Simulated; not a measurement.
# Single-point calculation of Rh

- system: Rh (Pm-3m, 1 atom in the cell)
- method: DFT, LDA, plane waves, PAW, no spin polarisation

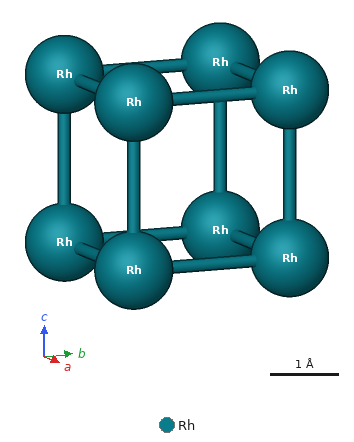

*The input geometry (ball-and-stick view of the cell of the calculation, seen slightly off an axis).*

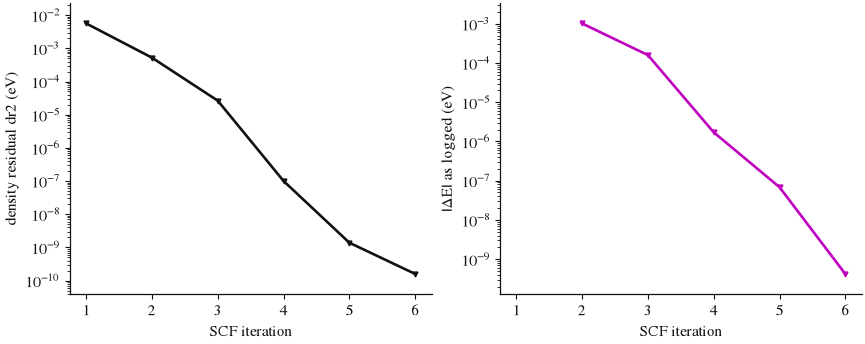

*Convergence of the self-consistent field: density residual dr2 and size of the energy change against the SCF iteration.*

The residual falls at every step.

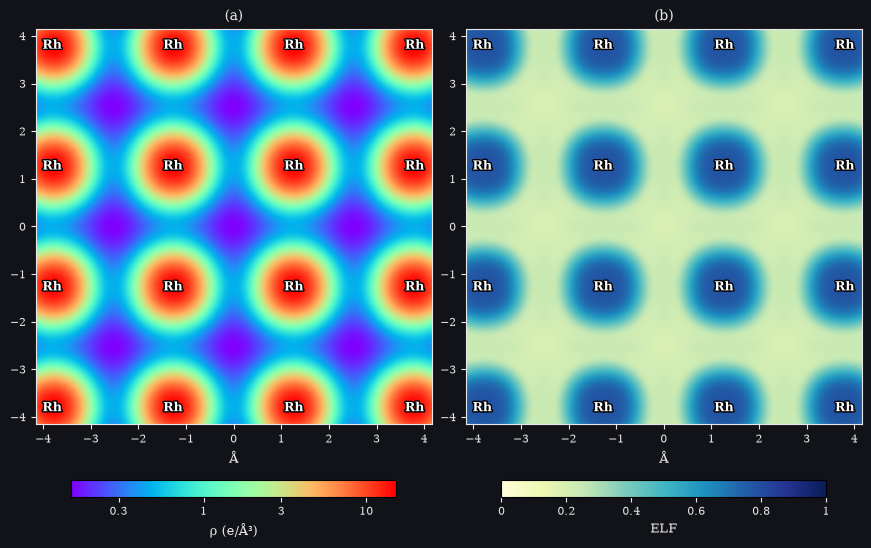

*(a) valence pseudo-density; (b) electron localisation function on the (100) plane of the conventional cell.*

The plane passes through Rh nuclei. Rh–Rh (2.54 Å): the density is about 0.47 e/Å³ at the midpoint; the ELF is about 0.25 at the midpoint; no shared electron pair. Away from the nuclei the density in this plane falls to 0.15 e/Å³ at its lowest. The strong features right at Rh lie inside the PAW spheres (semicore, d or f shells) and say nothing about bonding. In a PAW calculation such maps are meaningful between the atoms, not at the nuclei.

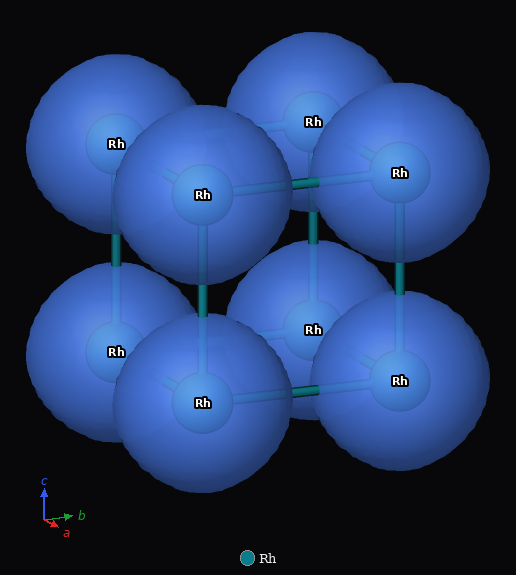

*Isosurface of the valence pseudo-density at 0.6 e/Å³ (blue), seen slightly off an axis. Sticks mark near contacts. The outline is the cell set on symmetry axes.*

At this value the density breaks into separate islands; it holds about 80 % of the electrons treated as valence (semicore included). It is pinched off along the Rh–Rh (2.54 Å) contacts. On the grid the lowest density along these lines, outside the cores, is 0.47 e/Å³ (Rh–Rh, 2.54 Å).

These pictures come from the run below.

Input
```yaml
crystal:
  lattice:
    - [2.5371790253, 0.0, 0.0]
    - [0.0, 2.5371790253, 0.0]
    - [0.0, 0.0, 2.5371790253]
  atoms:
    - { symbol: Rh, position: [0.0, 0.0, 0.0] }
kpoints:
  mp_grid: { grid: [15, 15, 15] }
  band_path:
    path:
      - [0.0, 0.0, 0.0]
      - [0.0, 0.5, 0.0]
      - [0.5, 0.5, 0.0]
      - [0.0, 0.0, 0.0]
      - [0.5, 0.5, 0.5]
      - [0.0, 0.5, 0.0]
      - [0.5, 0.5, 0.5]
      - [0.5, 0.5, 0.0]
    npoints: 8
scf:
  occupations: { method: fermi_dirac, width: 0.1 }
hamiltonian:
  xc: lda
  pseudopotentials: { kind: paw }
output:
  forces: true
  stress: true
  eigenvalues: true
  populations: true
  write_density: true
  write_potential: true
  elf: true
  volumetric_format: npy
```

Run as:
```bash
dft run input.yaml --threads 1 --pin off --max-ram 2048MiB --backend cpu --events-out ev --progress --plain --runs-dir out
```

Output
```
Engine: dft, aarch64-unknown-linux-gnu
Pseudopotentials: kind: paw
Pseudopotential: Rh, paw, valence charge 17, recommended cutoff 420 eV (normal), Rh.paw
Functional definition: SPW92
  exchange = slater_x
  correlation = pw_c
Crystal: 1 atoms, lattice volume = 16.333 Å³
Basis set: ecut = 420 eV, 305 PW (Γ)
Bands: 13, of which v1, the nominal top of the filled ones, is band 9 counted from 1 (8 counted from 0)
Symmetry: 48 space group operations
Space group: Pm-3m (ITA 221), of the structure as read, at distance tolerance 2.5e-5 Å
k-points: 120 of 3375
Non-local potential: Rh, projectors of the file, l = 0: 3, l = 1: 2, l = 2: 2, l = 3: 1
PAW form: soft (Blöchl's): semilocal exchange-correlation on the pseudo side does not see the compensation charge
PAW frozen core: Rh, regenerated for the run's functional, and the local potential with it (the file was generated under x = pbe(κ = 0.804, μ = 0.2195149727645171), c = pbe(β = 0.06672455060314922))
PAW one-centre angular grid: Rh, 590 points (default); XC on 64 Gauss nodes
Initial density: superposition of atomic densities (neutral atoms: chi_scale 0, normalization atom), corrected by the library's trained network
Initial wavefunctions: pseudopotential atomic-orbital guess
Functional: x = slater, c = lda
SCF iter   1: F=—  HF=-6277.728745 eV  |F-HF|=—  |Δ(HF+E_count)|=         —  Δρ=7.93e-3  dr2=5.63e-3  ethr=1.77e-3  ⟨swp⟩=4.8  Hψ=8378  notcnv=0
preconditioner: auto → none  [metal: Δε(μ)=0.012 eV  Ē_g=12.606 eV  σ=0.100 eV  W_gap=0.03  n_scr=6 (ndim 8)  ℏωp=27.6 eV  f_vac=0.000  D(μ)=1.80/eV (n_scr^D=26)  sad-step TF]
SCF iter   2: F=—  HF=-6277.727722 eV  |F-HF|=—  |Δ(HF+E_count)|=   1.02e-3  Δρ=3.49e-3  dr2=5.23e-4  ethr=3.31e-5  ⟨swp⟩=2.2  Hψ=2985  notcnv=0
SCF iter   3: F=—  HF=-6277.727563 eV  |F-HF|=—  |Δ(HF+E_count)|=   1.59e-4  Δρ=9.84e-4  dr2=2.64e-5  ethr=3.08e-6  ⟨swp⟩=2.2  Hψ=2057  notcnv=0
SCF iter   4: F=—  HF=-6277.727561 eV  |F-HF|=—  |Δ(HF+E_count)|=   1.71e-6  Δρ=5.60e-5  dr2=1.00e-7  ethr=1.55e-7  ⟨swp⟩=1.2  Hψ=1717  notcnv=0
iter 5 did not close the SCF: its close was put off for the readings that it lacked (scf_convergence_deferred on its scf_iter line)
SCF iter   5: F=-6277.727561 eV  HF=-6277.727561 eV  |F-HF|=6.97e-10  |Δ(HF+E_count)|=   6.82e-8  Δρ=6.75e-6  dr2=1.38e-9  ethr=5.91e-10  ⟨swp⟩=2.2  Hψ=2255  notcnv=0
SCF iter   6: F=-6277.727561 eV  HF=-6277.727561 eV  |F-HF|=9.19e-11  |Δ(HF+E_count)|=  4.19e-10  Δρ=1.26e-6  dr2=1.58e-10  ethr=8.13e-12  ⟨swp⟩=4.7  Hψ=7622  notcnv=0
SCF 1 converged in 6 iterations: F = -6277.727561 eV  dr2 = 1.58e-10
  greatest PAW one-centre occupation: 1.000 electrons in one spin orbital (limit 2), on the Rh atom at site 0 (counted from 0), in its partial waves of l = 0
NSCF: frozen V_eff on 57 k-points
SCF converged after 6 iterations
Free energy (F): -6277.727561 eV
Harris-Foulkes:  -6277.727561 eV  (|F-HF|=9.19e-11)
Internal energy: -6277.667823 eV  (E = F + TS)
E sigma→0 (E₀):  -6277.697692 eV
Entropy (-TS):   -0.059738 eV (-59.738 meV/atom)
Fermi energy:    17.658584 eV
--- Per-component energies (eV) ---
  E_band       = -157.275761
  E_kinetic    = 572.597120
  E_local      = -1865.018790  (includes V_loc(G=0)·N_el)
  E_nonlocal   = 363.020666
  E_hartree    = 662.067091
  E_xc         = -219.184768
  E_vxc        = -276.289111  (∫ρ·V_xc dr)
  E_paw        = -3464.895516  (= ΣΔE_a)
  E_vpaw       = -275.720018  (= ΣTr[D̂ρ^β])
  E_aug_tail   = 0.000784  (compensation charges beyond the density's cutoff)
  E_ewald      = -2326.876892
  E_core_change = 0.622482  (= ΣΔE_core)
  E_smearing   = -0.059738  (= −TS)
  E_closure    = -0.000000  (closes the sum)
  Σ components = -6277.727561   (vs F -6277.727561, Δ=0.00e0)
--- Forces (eV/Å), atoms counted from 1 ---
  atom   1  Rh     0.00000000    -0.00000000     0.00000000
  max |Σ_I F_I| component: 1.48e-31 eV/Å
--- Stress (GPa, compression-positive) ---
      -13.072499       0.000000       0.000000
        0.000000     -13.072499       0.000000
       -0.000000       0.000000     -13.072499
  P = ⅓ Tr σ = -13.0725 GPa (-130.725 kbar)
--- Band table (eV; the first three rows and the last of 120) ---
  k-point 0: bands = ["-60.6611", "-28.2345", "-28.2345", "-28.2345", "10.8508", "12.5631", "12.5631", "18.4233", "18.4233", "18.4233", "34.2498", "34.2498", "34.2498"]
  k-point 1: bands = ["-60.6578", "-28.2659", "-28.2319", "-28.2319", "10.9782", "12.5881", "12.6795", "18.3137", "18.3137", "18.4319", "33.3909", "34.4715", "34.4715"]
  k-point 2: bands = ["-60.6481", "-28.3541", "-28.2245", "-28.2245", "11.3229", "12.6595", "13.0456", "18.0159", "18.0159", "18.4562", "31.5905", "35.1011", "35.1011"]
  k-point 119: bands = ["-60.4320", "-28.7650", "-28.7642", "-28.7642", "13.2570", "13.3034", "13.3034", "19.9355", "19.9355", "27.9737", "28.9604", "29.6321", "29.6321"]
--- Löwdin populations: 1 site ---
  site symbol       q [e]
     0     Rh     16.9302
  spilling = 0.004105 (of n_electrons = 17.000000)
```

File populations.tsv
```
# site	symbol	l	j	q
# orbitals = lowdin
# n_electrons = 17.000000
# spilling = 0.004105
0	Rh	0_4S	-	1.987994
0	Rh	0_5S	-	0.765927
0	Rh	1_4P	-	5.990264
0	Rh	2_4D	-	8.186032
```

File rho_z.tsv
```
# z_ang	rho[e/angstrom^3]
# format = dft-planar-average/11
# lattice	2.537179025	0.000000000	0.000000000
# lattice	0.000000000	2.537179025	0.000000000
# lattice	0.000000000	0.000000000	2.537179025
# sites	1
# site	45	0.000000000	0.000000000	0.000000000
0.000000	2.443191e0
0.140954	2.308846e0
0.281909	1.938317e0
0.422863	1.437700e0
0.563818	9.526606e-1
0.704772	5.830972e-1
0.845726	3.621103e-1
0.986681	2.565786e-1
1.127635	2.092222e-1
1.268590	1.953675e-1
1.409544	2.092222e-1
1.550498	2.565786e-1
1.691453	3.621103e-1
1.832407	5.830972e-1
1.973361	9.526606e-1
2.114316	1.437700e0
2.255270	1.938317e0
2.396225	2.308846e0
```

Key numbers

| quantity | value |
| --- | --- |
| outcome | converged |
| space group (tolerance 0.01 Å) | Pm-3m (221) |
| electrons treated | 17 |
| free energy | −6277.7276 eV |
| Fermi energy | 17.659 eV |
| pressure | −13.07 GPa |
| largest force (length of the vector) | under 0.001 eV/Å |
| hardware | 1 thread of Arm Neoverse V2, 24 GiB of memory available, shared host |
| wall time | 2 s |
| peak memory | 0.27 GiB |

Settings noted for this run: hamiltonian.xc = "lda". The cell is under a tension of 13.1 GPa at this level, so it is not at its volume of zero pressure.
